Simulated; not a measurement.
System: Si, space group Fd-3m (No. 227) (one of a set of cubic test structures, which need not be the stable phase).

Input of one of the runs behind the figure:
```
crystal:
  lattice:
    - [0.0, 2.716643742217, 2.716643742217]
    - [2.716643742217, 0.0, 2.716643742217]
    - [2.716643742217, 2.716643742217, 0.0]
  atoms:
    - { symbol: Si, position: [0.0, 0.0, 0.0] }
    - { symbol: Si, position: [0.25, 0.25, 0.25] }
kpoints:
  mp_grid: { grid: [4, 4, 4] }
hamiltonian:
  xc: hse06
  pseudopotentials: { kind: paw, source: dft }
scf:
  occupations: { method: fermi_dirac, width: 0.05 }
  convergence: { dr2_threshold: "1e-10 eV" }
  exx: { energy_threshold: "2e-8 eV", singularity: regularized }
output:
  forces: true
  stress: true
  eigenvalues: true
```

Run as:
```bash
dft run input.yaml --threads 2
```

Calculation (development build): equation of state of a cubic crystal from periodic Kohn-Sham density functional theory without spin, third-order Birch-Murnaghan fit to the free energies; pressure corrected for the finite basis. Level: HSE06.

structure type diamond; atoms in cell 2; space group number 227; lattice centring face-centred primitive; k mesh 4×4×4; occupation method Fermi–Dirac; occupation width 0.05 eV; wave cutoff 460 eV; datasets hand-made PAW; density tolerance 1e-10 eV; bands 8; density cutoff ratio 4; search for lower states default; exchange singularity regularized.

Describe the result: the energy above the lowest point and pressure against volume. The volume takes the values 18.82, 19.44, 20.05, 20.66, 21.28 Å³/atom.

A third-order Birch–Murnaghan fit gives V0 = 20.25 Å³/atom, B0 = 98.4 GPa and B′ = 4.2. The energy above the lowest point is 34.7 meV/atom at volume 18.82 Å³/atom and 13.9 meV/atom at 21.28 Å³/atom; the lowest computed point is at volume 20.05 Å³/atom (0.0 meV/atom). The pressure falls from 8.4 GPa at volume 18.82 Å³/atom to −4.4 GPa at 21.28 Å³/atom, and changes sign near 20.27 Å³/atom.

```json
{"volume (Å³/atom)": "18.82", "energy above the lowest point (meV/atom)": "34.7", "pressure (GPa)": "8.4"}
{"volume (Å³/atom)": "19.44", "energy above the lowest point (meV/atom)": "10.3", "pressure (GPa)": "4.4"}
{"volume (Å³/atom)": "20.05", "energy above the lowest point (meV/atom)": "0.0", "pressure (GPa)": "1.0"}
{"volume (Å³/atom)": "20.66", "energy above the lowest point (meV/atom)": "1.8", "pressure (GPa)": "-1.9"}
{"volume (Å³/atom)": "21.28", "energy above the lowest point (meV/atom)": "13.9", "pressure (GPa)": "-4.4"}
```

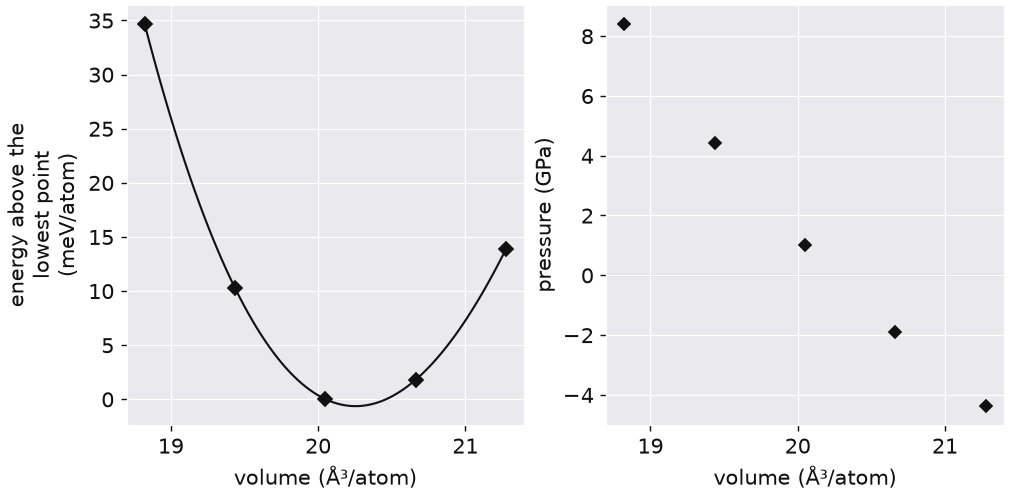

Note: modest k-mesh, values are not fully converged in k.
